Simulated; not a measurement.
# Ga2AsP: single-point calculation (part 1 of 2)

System: Ga2AsP (R3m, 4 atoms in the cell).
Method: DFT, HSE06, plane waves, PAW, no spin polarisation (unnamed code).

The structure was built on a prototype by a generator; it need not be a known phase. The geometry comes from this level: r2SCAN.

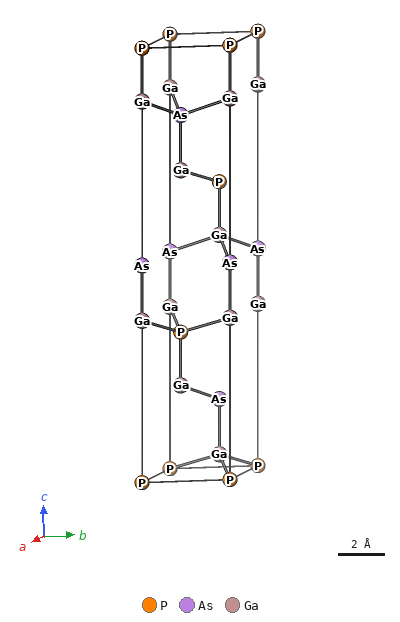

The structure (ball-and-stick view of the cell 3 times as large as that of the calculation, set on its symmetry axes, seen slightly off an axis). Near neighbours in the crystal (not all of them lie inside the picture): P has 4 Ga at 2.36 to 2.39 Å; As has 4 Ga at 2.42 to 2.45 Å; Ga has 1 As at 2.45 Å and 3 P at 2.39 Å; Ga has 3 As at 2.42 Å and 1 P at 2.36 Å.

Results in brief:

| quantity | value |
| --- | --- |
| outcome | converged |
| space group (tolerance 0.01 Å) | R3m (160) |
| electrons treated | 46 |
| free energy | −13182.0355 eV |
| Fermi energy | 7.305 eV |
| gap on the k-point mesh | 1.89 eV |
| pressure | 0.81 GPa |
| largest force (length of the vector) | 0.017 eV/Å |
| hardware | 4 threads of Arm Neoverse N1, 90 GiB of memory available, shared host |
| wall time | 2.3 min (CPU time 7.9 min) |
| peak memory | 1.6 GiB |

Notes:

Warnings of the run: the exchange loop's threshold is looser than advised for the stress; the SCF threshold is looser than advised for the printed stress.

Input:
```yaml
crystal:
  lattice:
    - [1.9649260703, 1.1344505956, 6.4199613415]
    - [-1.9649260703, 1.1344505956, 6.4199613415]
    - [0.0, -2.2689011913, 6.4199613415]
  atoms:
    - { symbol: P, position: [-5.05146e-05, -5.05146e-05, -5.05146e-05] }
    - { symbol: As, position: [0.5001237222, 0.5001237222, 0.5001237222] }
    - { symbol: Ga, position: [0.6273892173, 0.6273892173, 0.6273892173] }
    - { symbol: Ga, position: [0.1225375751, 0.1225375751, 0.1225375751] }
kpoints:
  mp_grid: { grid: [4, 4, 4] }
  band_path:
    path:
      - [0.0, 0.0, 0.0]
      - [-0.5, -0.5, -0.5]
      - [-0.5, -0.1874835204, -0.8125164796]
      - [-0.1874835204, 0.1874835204, -0.5]
      - [0.0, 0.0, -0.5]
      - [0.0, 0.3437417602, -0.3437417602]
      - [-0.3437417602, 0.0, -0.6562582398]
      - [-0.5, 0.0, -0.5]
    npoints: 1
hamiltonian:
  xc: hse06
scf:
  occupations: { method: fixed }
  n_extra_bands: 5
output:
  forces: true
  stress: true
  eigenvalues: true
  write_density: true
  write_potential: true
  elf: true
  volumetric_format: npy
```

Run as:
```bash
dft run input.yaml --threads 4 --pin off --max-ram 3686MiB --backend cpu --events-out ev --progress --plain --runs-dir out
```

Output:
```
Warning: output.stress: scf.convergence.dr2_threshold = 1e-7 eV (the SCF's general default) is looser than the 4e-10 eV advised for a printed stress (1e-10 eV for each atom of the cell: 4). What an SCF threshold leaves in a stress goes as its square root, and in the free energy as the threshold itself, and one threshold admits the most on a small cell: of the crystals measured, under no hybrid functional and no lock of the moments, on runs that ended without the residual-converged pass, on stresses that held no estimate of that error, the worst erred by over 100 MPa in a component at 1e-7 eV an atom and by under 5 at 1e-10. Set scf.convergence.dr2_threshold to 4e-10 eV or tighter. The threshold is an SCF's pass mark: one that does not reach it within its budget of iterations ends unconverged, or closes short of it on a stop that the run arms, and scf.convergence.dr2_threshold's page says what that costs each kind of run
Warning: output.stress: scf.exx.energy_threshold = 1e-6 eV is looser than the 4e-8 eV advised for a stress under a hybrid functional (1e-8 eV for each atom of the cell: 4). Every SCF of the exchange loop can meet its threshold on dr2 while the loop round them stops early: no threshold on dr2 bounds what that leaves in the stress. Set scf.exx.energy_threshold to 4e-8 eV or tighter. The threshold is the loop's pass mark: a loop that does not reach it within its budget of cycles ends unconverged, and scf.exx.energy_threshold's page has the law
basis.fft_grid_basis auto: the FFT boxes are laid along the combinations [[1, -1, 0], [0, 1, 0], [0, -1, 1]] of the cell's own vectors, 3.930, 6.809 and 3.930 Å long. The dense box has 27×48×27 points. Along the cell's own vectors, as sized, it would have 48×48×48, 3.16 times as many. Of the 6 symmetry operations that the crystal satisfies within crystal.symmetry.tolerance (time reversal apart; of a slab, those that keep its plane) the dense box along the cell's own vectors carries 6, and the one as laid loses 4 of those. basis.fft_grid_basis: typed keeps the cell's own vectors: state it where this run's energies or levels are differenced outside the engine with another run's, or held beside a run that keeps those vectors. Those combinations have planes normal to reciprocal vector 3, as the cell's own vectors have. Each planar average written beside output.write_density, output.write_potential has a row for each plane of the box: 27. The volumetric files lie along those combinations, not along the cell's own vectors: a cube or XSF file states them, and fields.json those of NumPy files.
scf.n_extra_bands = 5 over 23 filled bands (N_el = 46.0): the run solves 28 bands
Engine: dft, aarch64-unknown-linux-gnu
Pseudopotentials: kind: paw
Pseudopotential: P, paw, valence charge 5, recommended cutoff 420 eV (normal), P.paw
Pseudopotential: As, paw, valence charge 15, recommended cutoff 420 eV (normal), As.paw
Pseudopotential: Ga, paw, valence charge 13, recommended cutoff 420 eV (normal), Ga.paw
Functional definition: HSE06
  parameter a = 0.25
  parameter omega = 0.11/bohr
  exchange = pbe_x - a*pbe_x_sr(omega) + a*exact_x_sr(omega)
  correlation = pbe_c
davidson cushion auto → on  (no smearing: the cushion is to keep the highest requested band from converging to the state above it; pin scf.eigensolver.cushion to override)
Crystal: 4 atoms, lattice volume = 85.865 Å³
Basis set: ecut = 420 eV, 1701 PW (Γ), FFT grids on a1−a2, a2, −a2+a3, exchange–correlation on 54×96×54 points (8 copies of the dense FFT grid, shifted against one another)
Bands: 28, of which v1, the nominal top of the filled ones, is band 23 counted from 1 (22 counted from 0)
Symmetry: 6 space group operations
Space group: R3m (ITA 160), of the structure as read, at distance tolerance 4.4e-5 Å
k-points: 13 of 64 (time reversal used)
Non-local potential: P, projectors of the file, l = 0: 2, l = 1: 2, l = 2: 2
Non-local potential: As, projectors of the file, l = 0: 2, l = 1: 2, l = 2: 3, l = 3: 1
Non-local potential: Ga, projectors of the file, l = 0: 2, l = 1: 2, l = 2: 3, l = 3: 1
PAW form: soft (Blöchl's): semilocal exchange-correlation on the pseudo side does not see the compensation charge
PAW frozen core: P, regenerated for the run's functional, and the local potential with it (the file was generated under x = pbe(κ = 0.804, μ = 0.2195149727645171), c = pbe(β = 0.06672455060314922))
PAW frozen core: As, regenerated for the run's functional, and the local potential with it (the file was generated under x = pbe(κ = 0.804, μ = 0.2195149727645171), c = pbe(β = 0.06672455060314922))
PAW frozen core: Ga, regenerated for the run's functional, and the local potential with it (the file was generated under x = pbe(κ = 0.804, μ = 0.2195149727645171), c = pbe(β = 0.06672455060314922))
PAW one-centre angular grid: P, 110 points (default); XC on 64 Gauss nodes
PAW one-centre angular grid: As, 590 points (default); XC on 64 Gauss nodes
PAW one-centre angular grid: Ga, 590 points (default); XC on 64 Gauss nodes
Initial density: superposition of atomic densities (neutral atoms: chi_scale 0, normalization atom), corrected by the library's trained network
Initial wavefunctions: pseudopotential atomic-orbital guess
Functional: x = pbe(κ = 0.804, μ = 0.2195149727645171), c = pbe(β = 0.06672455060314922), warm-up for x = pbe(κ = 0.804, μ = 0.2195149727645171) + 0.25 (exact − pbe) at short range (hse, ω = 0.20786987370883472 Å⁻¹), c = pbe(β = 0.06672455060314922); HSE06 as pw.x's `hse` composes it (authors' and Libxc's form: `xc: wpbeh`)
SCF iter   1: F=—  HF=-13179.189644 eV  |F-HF|=—  |Δ(HF+E_count)|=         —  Δρ=1.54e-3  dr2=2.45e-3  ethr=1.77e-3  ⟨swp⟩=7.2  Hψ=1546  notcnv=0
preconditioner: auto → none  [insulator: Δε(μ)=1.006 eV  Ē_g=14.305 eV  n_scr=22 (ndim 8)  ℏωp=24.0 eV  f_vac=0.045]
SCF iter   2: F=—  HF=-13179.189946 eV  |F-HF|=—  |Δ(HF+E_count)|=   3.02e-4  Δρ=6.98e-4  dr2=7.18e-4  ethr=5.32e-6  ⟨swp⟩=5.2  Hψ=1353  notcnv=0
SCF iter   3: F=—  HF=-13179.189885 eV  |F-HF|=—  |Δ(HF+E_count)|=   6.07e-5  Δρ=3.74e-4  dr2=1.74e-4  ethr=1.56e-6  ⟨swp⟩=3.9  Hψ=930  notcnv=0
SCF iter   4: F=-13179.189893 eV  HF=-13179.189900 eV  |F-HF|=7.37e-6  |Δ(HF+E_count)|=   1.52e-5  Δρ=1.99e-4  dr2=3.15e-5  ethr=3.79e-7  ⟨swp⟩=3.0  Hψ=898  notcnv=0
SCF 1 stopped early in 4 iterations: F = -13179.189893 eV  dr2 = 3.15e-5
  greatest PAW one-centre occupation: 0.999 electrons in one spin orbital (limit 2), on the As atom at site 1 (counted from 0), in its partial waves of l = 2
Initial density: handed on by an earlier stage of this run
Initial wavefunctions: those handed on with the density
Functional: x = pbe(κ = 0.804, μ = 0.2195149727645171) + 0.25 (exact − pbe) at short range (hse, ω = 0.20786987370883472 Å⁻¹), c = pbe(β = 0.06672455060314922); HSE06 as pw.x's `hse` composes it (authors' and Libxc's form: `xc: wpbeh`)
Exchange kernel: α = 0.2500, screened, ω = 0.2079 Å⁻¹, Wigner–Seitz truncation, v(0) = 1034.3941 eV·Å³, q-mesh 4×4×4, nearest image of the exchange supercell L = 15.72 Å, pair-density grid 24×45×24, without the augmentation charges, whose exchange is taken in its separable form by FFT convolution over the k-point mesh (the finest that the files' search goes to), smooth part of the exact exchange by density-matrix convolution
Frozen-core exchange: fock
SCF iter   1: F=—  HF=-13182.053341 eV  |F-HF|=—  |Δ(HF+E_count)|=         —  Δρ=1.30e-2  dr2=5.77e-2  ethr=6.86e-7  ⟨swp⟩=7.7  Hψ=2044  notcnv=0
preconditioner: auto → none  [insulator: Δε(μ)=1.851 eV  Ē_g=16.995 eV  n_scr=22 (ndim 8)  ℏωp=24.0 eV  f_vac=0.041]
SCF iter   2: F=—  HF=-13182.019285 eV  |F-HF|=—  |Δ(HF+E_count)|=   3.41e-2  Δρ=2.76e-3  dr2=5.31e-3  ethr=6.86e-7  ⟨swp⟩=5.0  Hψ=1586  notcnv=0
SCF iter   3: F=—  HF=-13182.035507 eV  |F-HF|=—  |Δ(HF+E_count)|=   1.62e-2  Δρ=3.22e-3  dr2=3.10e-3  ethr=6.86e-7  ⟨swp⟩=4.1  Hψ=1534  notcnv=0
SCF iter   4: F=—  HF=-13182.035187 eV  |F-HF|=—  |Δ(HF+E_count)|=   3.20e-4  Δρ=1.17e-3  dr2=5.52e-4  ethr=6.86e-7  ⟨swp⟩=3.0  Hψ=1164  notcnv=0
SCF iter   5: F=—  HF=-13182.035217 eV  |F-HF|=—  |Δ(HF+E_count)|=   3.06e-5  Δρ=1.47e-4  dr2=7.98e-5  ethr=6.86e-7  ⟨swp⟩=3.0  Hψ=888  notcnv=0
SCF iter   6: F=—  HF=-13182.035653 eV  |F-HF|=—  |Δ(HF+E_count)|=   4.36e-4  Δρ=2.28e-4  dr2=2.23e-5  ethr=1.03e-7  ⟨swp⟩=4.5  Hψ=1342  notcnv=0
iter 7 solved again at ethr=5.47e-10 eV; its pass at ethr=4.73e-8 eV (dr2=2.51e-7 eV) is discarded
SCF iter   7: F=-13182.035638 eV  HF=-13182.035638 eV  |F-HF|=1.54e-7  |Δ(HF+E_count)|=   1.55e-5  Δρ=1.66e-5  dr2=8.25e-7  ethr=5.47e-10  ⟨swp⟩=3.1  Hψ=2053  notcnv=0
SCF 2 stopped early in 7 iterations: F = -13182.035638 eV  dr2 = 8.25e-7
  Residual-converged pass: ⟨swp⟩=3.1  Hψ=806  notcnv=0  max |occ|·‖R‖ = 6.6e-6 eV (tolerance 6.7e-6 eV)  dr2=8.24e-7  dr2_onsite=3.27e-8  max |Δocc| = 0.0e0
hybrid outer 1: dexx = +1.962e-2 eV, tail = 9.08e-5 eV
Exchange kernel: α = 0.2500, screened, ω = 0.2079 Å⁻¹, Wigner–Seitz truncation, v(0) = 1034.3941 eV·Å³, q-mesh 4×4×4, nearest image of the exchange supercell L = 15.72 Å, pair-density grid 24×45×24, without the augmentation charges, whose exchange is taken in its separable form by FFT convolution over the k-point mesh (the finest that the files' search goes to), smooth part of the exact exchange by density-matrix convolution
Frozen-core exchange: fock
SCF iter   1: F=—  HF=-13182.035538 eV  |F-HF|=—  |Δ(HF+E_count)|=         —  Δρ=6.80e-5  dr2=5.84e-6  ethr=9.87e-7  ⟨swp⟩=3.2  Hψ=860  notcnv=0
preconditioner: auto → none  [insulator: Δε(μ)=1.893 eV  Ē_g=16.811 eV  n_scr=22 (ndim 8)  ℏωp=24.0 eV  f_vac=0.041]
SCF iter   2: F=—  HF=-13182.035538 eV  |F-HF|=—  |Δ(HF+E_count)|=   1.29e-7  Δρ=2.81e-5  dr2=6.89e-7  ethr=1.10e-8  ⟨swp⟩=4.0  Hψ=1315  notcnv=0
SCF iter   3: F=—  HF=-13182.035540 eV  |F-HF|=—  |Δ(HF+E_count)|=   1.96e-6  Δρ=1.90e-5  dr2=5.00e-7  ethr=8.26e-10  ⟨swp⟩=4.5  Hψ=1182  notcnv=0
SCF iter   4: F=—  HF=-13182.035540 eV  |F-HF|=—  |Δ(HF+E_count)|=   1.23e-7  Δρ=2.68e-6  dr2=2.28e-8  ethr=8.26e-10  ⟨swp⟩=3.0  Hψ=981  notcnv=0
SCF iter   5: F=—  HF=-13182.035540 eV  |F-HF|=—  |Δ(HF+E_count)|=   2.96e-8  Δρ=1.77e-6  dr2=3.74e-9  ethr=3.83e-11  ⟨swp⟩=5.3  Hψ=1128  notcnv=0  defer=5
SCF iter   6: F=—  HF=-13182.035540 eV  |F-HF|=—  |Δ(HF+E_count)|=   7.14e-9  Δρ=4.77e-7  dr2=6.03e-10  ethr=5.38e-12  ⟨swp⟩=4.0  Hψ=1305  notcnv=0
SCF iter   7: F=-13182.035540 eV  HF=-13182.035540 eV  |F-HF|=3.60e-10  |Δ(HF+E_count)|=   3.54e-9  Δρ=6.11e-7  dr2=4.42e-10  ethr=1.00e-12  ⟨swp⟩=5.7  Hψ=1382  notcnv=0
SCF 3 converged in 7 iterations: F = -13182.035540 eV  dr2 = 4.42e-10
  Residual-converged pass: ⟨swp⟩=2.0  Hψ=605  notcnv=0  max |occ|·‖R‖ = 6.0e-7 eV (tolerance 6.3e-7 eV)  dr2=4.42e-10  dr2_onsite=6.81e-11  max |Δocc| = 0.0e0
```

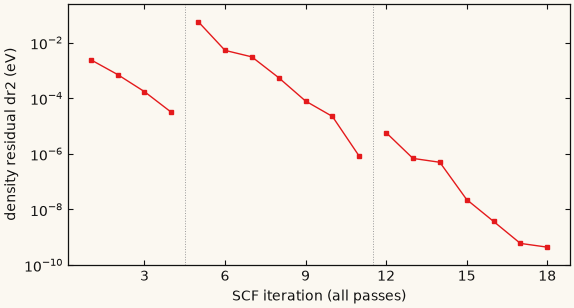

Convergence of the self-consistent field: density residual dr2 against the SCF iteration. The run starts with a semilocal functional; after that each stretch between dotted lines is one SCF of the hybrid functional between two exact rebuilds of the exchange operator by the outer loop. Early passes are stopped at a loose threshold. The passes take 4, 7 and 7 iterations.
